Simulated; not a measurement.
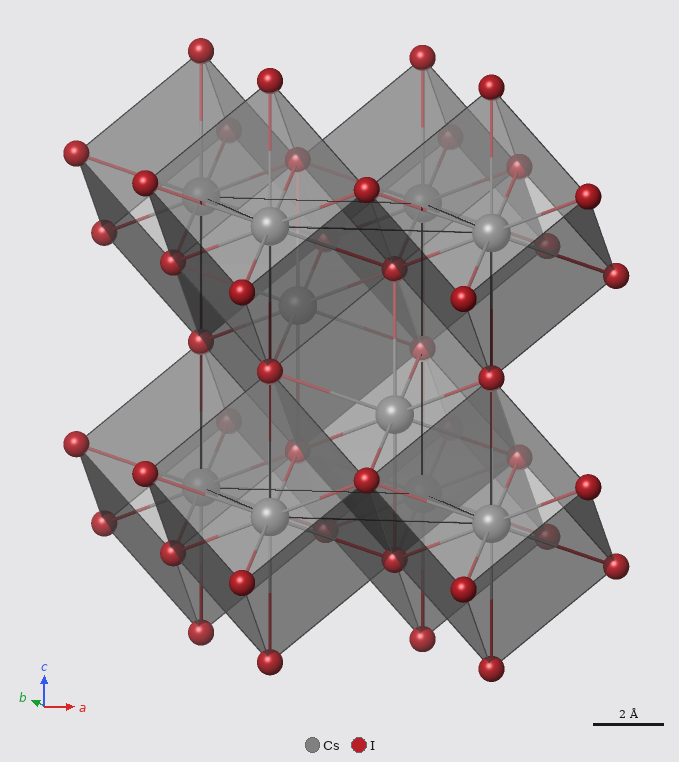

Drawn in the polyhedral manner and seen slightly off an axis. The edges of the conventional unit cell are marked. A few atoms beyond the faces are included.

CsI, space group R-3m (No. 166), a = 6.517 Å, b = 6.517 Å, c = 8.436 Å, α = 90.00°, β = 90.00°, γ = 120.00°. The structure was taken from a structure type filled with these elements by a generator (whether the compound takes this form wasn't checked). The cell was then strained or its atoms displaced on purpose. A calculation with the program used it as input.

This one geometry was computed with an electronic-structure code (DFT, plane waves, PAW) at three levels of theory: HSE06, r2SCAN and PBE. It was relaxed with r2SCAN and then strained.

How does the band gap change with the level of theory?

Answer. PBE: a gap of 3.64 eV, indirect; r2SCAN: a gap of 4.33 eV, indirect; HSE06: a gap of 4.62 eV, indirect.

Collect the results in a table.

Answer.
| level | cutoff (eV) | k-mesh of the run's cell | gap (eV) | pressure (GPa) |
| --- | --- | --- | --- | --- |
| HSE06 | 420 | 4×4×4 | 4.62 | -0.3 |
| r2SCAN | 500 | 6×6×6 | 4.33 | -0.5 |
| PBE | 420 | 6×6×6 | 3.64 | -0.1 |

Gaps are taken on the k-mesh, the band path or extra points of each run.

Wall time of the runs with 2 atoms in the input: PBE single point, 1.4 s; r2SCAN single point, 3.5 s; HSE06 single point, 31 s. They ran on 4 threads of Arm Neoverse V1. The times give a sense of scale, and aren't a controlled comparison. The hosts were shared with other jobs. The program was a development build.
